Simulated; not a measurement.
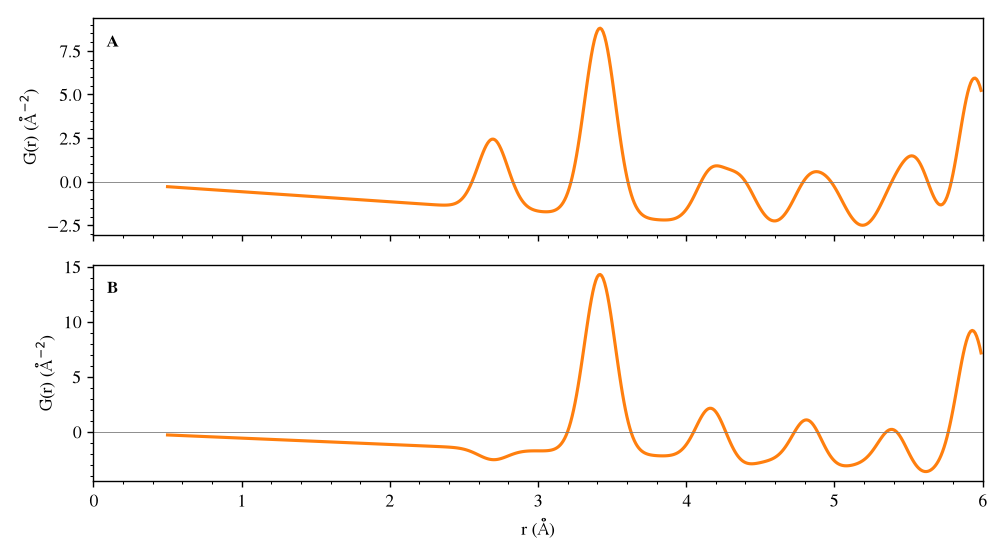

Two calculated pair distribution functions of the same structure of VSb2, one with X-ray weights (atomic numbers) and one with neutron weights (tabulated coherent scattering lengths, natural isotope mix where the element has one), both with peak width σ = 0.10 Å. It is based on the end point of a relaxation at fixed volume with DFT PBEsol, scalar-relativistic, plane waves, PAW; the starting structure was generated, so it need not be a known form of this composition.

```cif
data_structure
_symmetry_space_group_name_H-M 'P-3m1'
_symmetry_Int_Tables_number 164
_cell_length_a 3.4352
_cell_length_b 3.4352
_cell_length_c 6.4016
_cell_angle_alpha 90.000
_cell_angle_beta 90.000
_cell_angle_gamma 120.000
_cell_volume 65.42
loop_
_atom_site_label
_atom_site_type_symbol
_atom_site_symmetry_multiplicity
_atom_site_Wyckoff_symbol
_atom_site_fract_x
_atom_site_fract_y
_atom_site_fract_z
_atom_site_occupancy
V1 V 1 a 0.00000 0.00000 0.00000 1
Sb1 Sb 2 d 0.33333 0.66667 0.28660 1
```

**Which curve is the neutron PDF?**

Curve B is the neutron PDF and A the X-ray PDF. The weight that changes most is that of Sb–Sb (first at 3.38 Å): 0.67 for X-rays, 1.07 for neutrons. The scattering length of V is negative, so pairs with the other elements point downwards in the neutron curve.

**Give the weight with which each partial g(r) enters the total (Faber–Ziman weights, summing to 1).**

```
 pair  X-ray  neutron
  V–V   0.03     0.00
 V–Sb   0.30    -0.07
Sb–Sb   0.67     1.07
```

Scattering lengths used: V -0.38 fm, Sb 5.57 fm.

The PBEsol fixed-volume relaxation behind this (3 atoms in its input) needed 28 s (wall time) on 4 threads (processor not recorded). The program was a development build.
